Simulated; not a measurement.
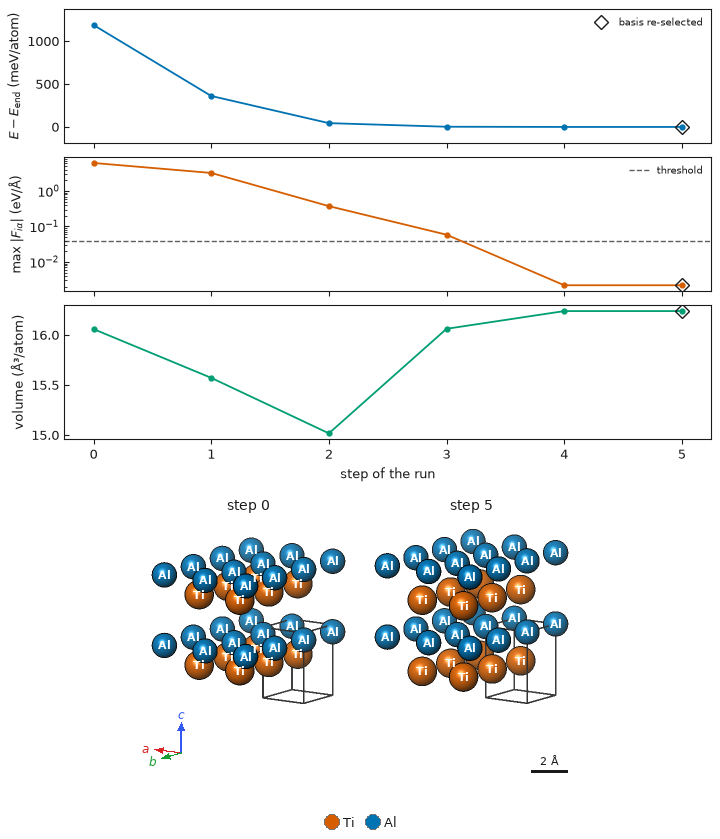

First and last geometry of a relaxation of solid TiAl (a generated structure, set up in Pmm2) (coarse preliminary run), with the history of the run. The picture is a spheres-only view of the cell of the calculation, repeated 2 × 3 × 2 with one cell outlined, seen from a free direction.

Theory: DFT PBE, scalar-relativistic, plane waves, PAW.

Input file:
```yaml
crystal:
  lattice:
    - [2.77643334, 0.0, 0.0]
    - [0.0, 2.86210457, 0.0]
    - [0.0, 0.0, 4.04177812]
  atoms:
    - { symbol: Ti, position: [0.5, 0.5, 0.60082574] }
    - { symbol: Al, position: [0.0, 0.0, 0.89917426] }
basis:
  ecutwfc: 420
kpoints:
  mp_grid: { grid: [6, 6, 4] }
hamiltonian:
  xc: pbe
scf:
  occupations: { method: gaussian, width: 0.1 }
  lower_state_search: "off"
output:
  forces: true
  stress: true
  eigenvalues: true
relax:
  adjacent_minimum: "off"
  f_tol: 0.04
  max_steps: 70
  cell: { stress_tol: 0.4 }
```

Run as
```bash
dft run input.yaml --threads 1 --pin off --max-ram 2560MiB --backend cpu --events-out ev --progress --plain --runs-dir out
```

**What do the curves and the structures tell?**

It converged. Over 4 accepted moves (5 points after the start) the energy falls by 1188 meV per atom. Largest force component: 6.2 eV/Å at the start, 0.0022 eV/Å at the end. The pressure goes from 31.33 to 0.09 GPa. At 1 point the geometry stayed and the basis and grid were re-selected for the new cell (energy shift of 0.1 meV per atom at most each time). The largest moves relative to the cell, 0.41 Å, are those of Ti1 and Al2. Ti1 goes along −c. By element the largest moves are Ti 0.41 Å, Al 0.41 Å. Cell: a 2.776 → 2.821 Å (+1.6 %), b 2.862 → 2.820 Å (−1.5 %), c 4.042 → 4.083 Å (+1.0 %). Volume +1.1 %. Near-neighbour distances that change, for instance: Ti1–Al2 3.467 → 2.854 Å, Ti1–Al2 (another image) 2.330 → 2.854 Å, Ti1–Ti1 2.776 → 2.821 Å, Al2–Al2 2.776 → 2.821 Å. The space group (tolerance 0.01 Å) goes from Pmm2 (No. 25) to P4/mmm (No. 123).

Limits of the set-up: the k-point mesh is coarse for a cell with partly filled bands.

Time and hardware: the PBE cell relaxation behind this (2 atoms in its input) took 8.9 s of wall time on one thread of Intel Xeon Platinum 8488C (Sapphire Rapids), with a peak memory of 0.38 GiB. The host was shared, so the time is rough. The program was a development build.
